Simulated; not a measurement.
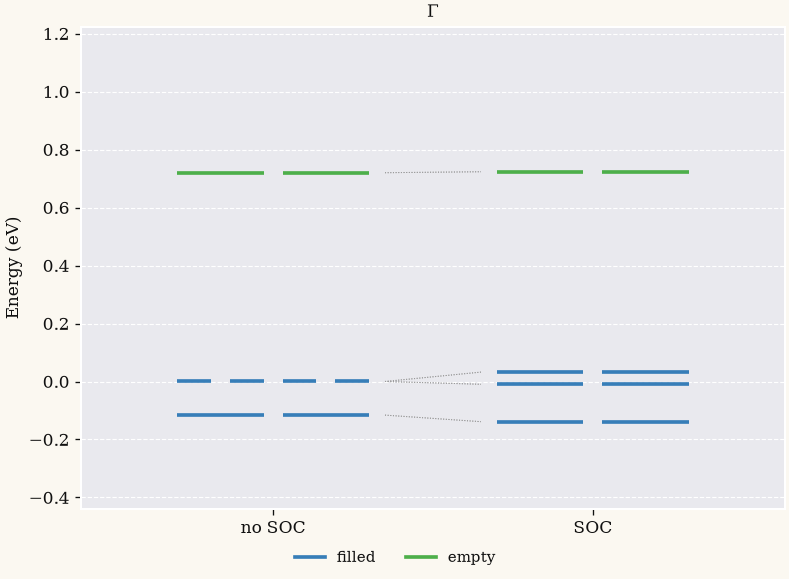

Levels at Γ, each bar one state with spin counted. Zero is the valence top without spin-orbit coupling, and the two sets are aligned on the mean of the six top valence states at Γ.

System: In3GaP4 (ordered alloy on zincblende lattice), space group P-4m2 (No. 115), 8 atoms in the cell, relaxed with r2SCAN; a = 4.089 Å, c = 11.633 Å (tetragonal axes). Run without spin-orbit coupling: PBE, built-in PAW set, 6×6×2 k mesh, 420 eV cutoff, Fermi-Dirac smearing of 0.02 eV. Run with it: PBE, built-in PAW set, 6×6×2 k mesh, 420 eV cutoff, Fermi-Dirac smearing of 0.02 eV. Neither carries moments.

How does spin-orbit coupling change the valence top at Γ?

Without it a twofold level lies 0.116 eV above a single one. The coupling mixes them into three pairs, the lower two 0.042 and 0.171 eV under the top one.

What happens to the direct gaps?

The vertical gap goes from 0.72 to 0.69 eV at Γ.

And the smallest gap over all k points computed?

It narrows from 0.72 eV (valence top at Γ, conduction bottom at Γ) to 0.69 eV.

LDA, GGA and most meta-GGA functionals understate gaps. The cell was built by a generator and needn't be a form met in nature.

Of two timed runs behind this (inputs of 8 atoms), the shorter took 16 s of wall time and the longer 52 s, on 4 threads of Arm Neoverse V1. Of these: PBE band structure, 16 s. Launch command: `dft run input.yaml --threads 4 --pin off --max-ram 6451MiB --backend cpu --events-out ev --progress --plain --runs-dir out`. The hosts were shared, so the times are rough. The program was a development build.
